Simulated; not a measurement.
System: zincblende YP, space group F-43m, 2 atoms in the primitive cell, relaxed with r2SCAN; unstrained, cubic a = 6.290 Å. The cell is strained along z with the other two lengths held; symmetry fixes the atoms. Points keep the names of the unstrained cell; those that the strain makes unlike carry their directions on the cubic axes x, y, z. PBE, built-in PAW set, no spin polarisation, no spin-orbit coupling, 8×8×8 k mesh, 420 eV cutoff, Fermi-Dirac smearing of 0.02 eV.

At 0 % the lowest conduction levels at the points plotted lie 1.64 eV (X [100]/[010]), 1.64 eV (X [001]) and 2.98 eV (Γ) above the valence top at X [100]/[010].

> How does each level move from −5.56 % to 0 %?

X [100]/[010] rises by 0.22 eV, X [001] stays within 0.03 eV and Γ stays within 0.03 eV. Unstrained, the X points are equivalent. At −5.56 % the lowest conduction level is 1.42 eV at X [100]/[010] and 1.61 eV at X [001] above the valence top, a splitting of 0.19 eV, or 34 meV for each 1 % of strain on average.

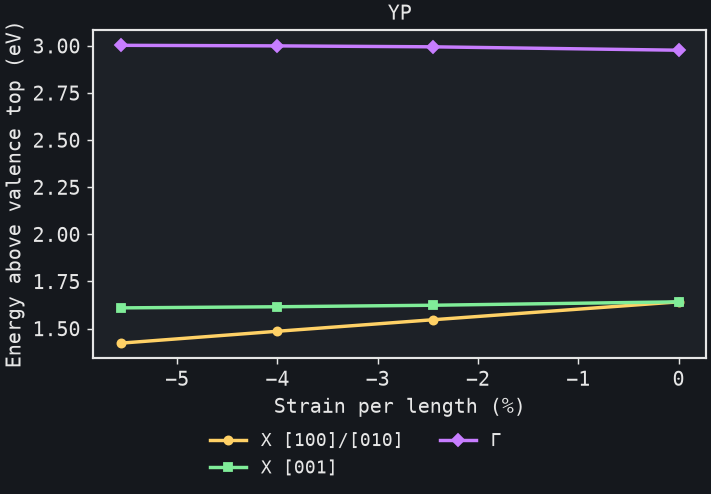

Lowest conduction level at each named k point, counted from the valence-band top at X [100]/[010].

| strain | X [100]/[010] (eV) | X [001] (eV) | Γ (eV) |
| --- | --- | --- | --- |
| −5.56 % | 1.42 | 1.61 | 3.00 |
| −4 % | 1.49 | 1.62 | 3.00 |
| −2.45 % | 1.55 | 1.62 | 3.00 |
| 0 % | 1.64 | 1.64 | 2.98 |

The valence top at X [100]/[010] is single at −5.56 % and twofold at 0 %, so the reference level changes its character along the series. LDA, GGA and most meta-GGA functionals understate gaps. The usual form of YP is rocksalt.

Timing: 4 timed runs behind this (PBE single point; inputs of 2 atoms) took 1.1 to 3.1 s of wall time each, on 4 threads of Intel Xeon 6975P-C (Granite Rapids) or Intel Xeon at 2.5 GHz (Skylake/Cascade Lake), where recorded. Launch command of the longest: `dft run input.yaml --threads 4 --pin off --max-ram 4608MiB --backend cpu --events-out ev --progress --plain --runs-dir out`. Some hosts were shared, and the program was a development build.
